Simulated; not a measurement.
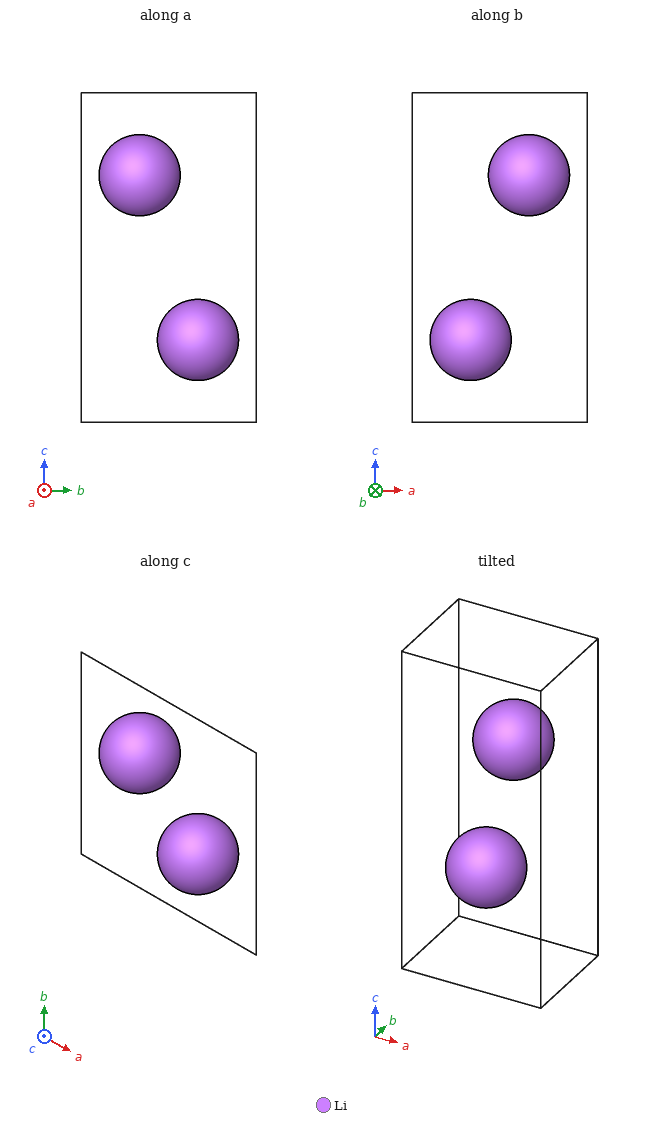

A spheres-only picture of a crystal structure, seen along the a axis, along the b axis, along the c axis and slightly off an axis. The edges of the conventional unit cell are marked.

Lattice parameters: a = 3.050 Å, b = 3.050 Å, c = 4.975 Å, α = 90.00°, β = 90.00°, γ = 120.00°.

Question: From the views, write a table of Wyckoff sites.

Answer: Space group P6_3/mmc (No. 194).
```json
{"atom": "Li", "site": "2c", "x": "0.3333", "y": "0.6667", "z": "0.2500"}
```

The structure comes from a structure type filled with this element by a generator (whether the element takes this form wasn't checked). Earlier steps of the study may have refined or changed the cell and positions. The program was used for an electronic-structure calculation on it.

Time and hardware: the run behind this (2 atoms in its input) needed 0.83 s on 2 threads of Intel Xeon 6975P-C (Granite Rapids). The host was shared, and the program was a development build.
